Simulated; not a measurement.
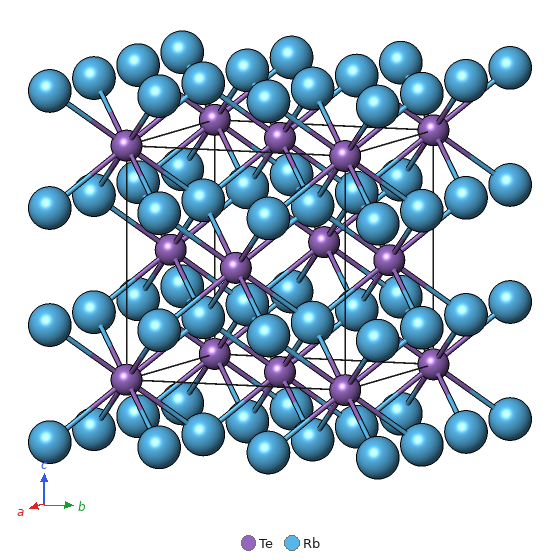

Rb2Te (space group Fm-3m, No. 225). Coordinates: the input geometry of an electronic-structure calculation (not necessarily at equilibrium); the starting structure was generated, so it need not be a known form of this composition.

Bonds are taken as Rb–Te below 4.2 Å. Simplification: prune 0- and 1-connected atoms, fold 2-connected ones into links.

Question: What kind of net remains, and which atoms are its nodes?

Answer: A binodal (4,8)-connected, three-periodic net: Rb is a 4-connected node; Te is an 8-connected node, in the ratio 2:1.

Question: Does the net have a name?

Answer: It is the flu net, known from fluorite.

Question: Is the net interpenetrated?

Answer: It is a single net, without interpenetration.

Question: How many nodes does the smallest cycle have?

Answer: Four.

Run time: the HSE06 single point behind this (3 atoms in its input) took 14 s of wall time on 4 threads (processor not recorded). The program was a development build.
